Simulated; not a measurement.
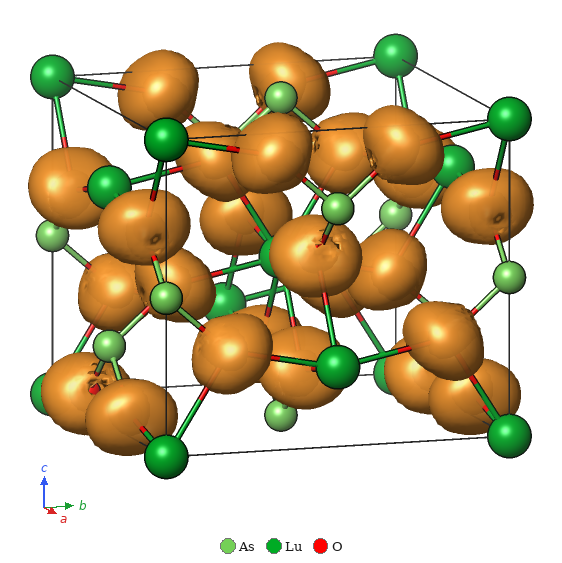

The picture shows: LuAsO₄. Isosurface of the electron localisation function at 0.75 (orange), seen slightly off an axis. Core shells and regions of very low density are left out. Sticks mark near contacts.

Space group I4₁/amd; started from the zircon prototype; not relaxed (largest force 0.5 eV/Å); computed pressure about −6 GPa in this cell.

These are results of DFT r2SCAN, scalar-relativistic, plane waves, PAW, not measurements.

In a PAW calculation such maps are meaningful between the atoms, not at the nuclei.

```yaml
crystal:
  lattice:
    - [7.04952, 0.00000, 0.00000]
    - [0.00000, 7.04952, 0.00000]
    - [0.00000, 0.00000, 6.28968]
  atoms:
    - { symbol: As, position: [0.00000, 0.00000, 0.50000] }
    - { symbol: As, position: [0.50000, 0.50000, 0.00000] }
    - { symbol: As, position: [0.50000, 0.00000, 0.25000] }
    - { symbol: As, position: [0.00000, 0.50000, 0.75000] }
    - { symbol: Lu, position: [0.00000, 0.50000, 0.25000] }
    - { symbol: Lu, position: [0.50000, 0.00000, 0.75000] }
    - { symbol: Lu, position: [0.00000, 0.00000, 0.00000] }
    - { symbol: Lu, position: [0.50000, 0.50000, 0.50000] }
    - { symbol: O, position: [0.00000, 0.81778, 0.32070] }
    - { symbol: O, position: [0.50000, 0.31778, 0.82070] }
    - { symbol: O, position: [0.50000, 0.18222, 0.42930] }
    - { symbol: O, position: [0.00000, 0.68222, 0.92930] }
    - { symbol: O, position: [0.00000, 0.31778, 0.92930] }
    - { symbol: O, position: [0.50000, 0.81778, 0.42930] }
    - { symbol: O, position: [0.00000, 0.18222, 0.32070] }
    - { symbol: O, position: [0.50000, 0.68222, 0.82070] }
    - { symbol: O, position: [0.18222, 0.00000, 0.67930] }
    - { symbol: O, position: [0.68222, 0.50000, 0.17930] }
    - { symbol: O, position: [0.68222, 0.00000, 0.07070] }
    - { symbol: O, position: [0.18222, 0.50000, 0.57070] }
    - { symbol: O, position: [0.31778, 0.00000, 0.07070] }
    - { symbol: O, position: [0.81778, 0.50000, 0.57070] }
    - { symbol: O, position: [0.31778, 0.50000, 0.17930] }
    - { symbol: O, position: [0.81778, 0.00000, 0.67930] }
```

Question: Where are the electrons localised?

Answer: The ELF exceeds this value in 16 regions wrapped around O (the valence shell of each), counted in one cell of 24 atoms. Any copies at cell faces, edges or corners count once.

Values along the shortest contacts:
As–O (1.71 Å): the ELF peaks at about 0.75 between the atoms; a polar covalent bond. Lu–O (2.28 Å): the ELF peaks at about 0.85 in the valence shell of O, 0.6 Å from its nucleus, and drops to about 0.10 between the two atoms: no shared electron pair shows on this line.

Question: Does the calculation give a band gap?

Answer: It is gapped, with a Kohn–Sham gap of 4.3 eV on the k-point mesh, an upper bound to the gap of this method.

Cost: the r2SCAN single point behind this (12 atoms in its input) needed 12 s of wall time on 4 threads of Intel Xeon Gold 6455B (Sapphire Rapids), with a peak memory of 1.3 GiB. Command: `dft run input.yaml --threads 4 --pin off --max-ram 8192MiB --backend cpu --events-out ev --progress --plain --runs-dir out`. The host was shared, so the time is rough. The program was a development build.
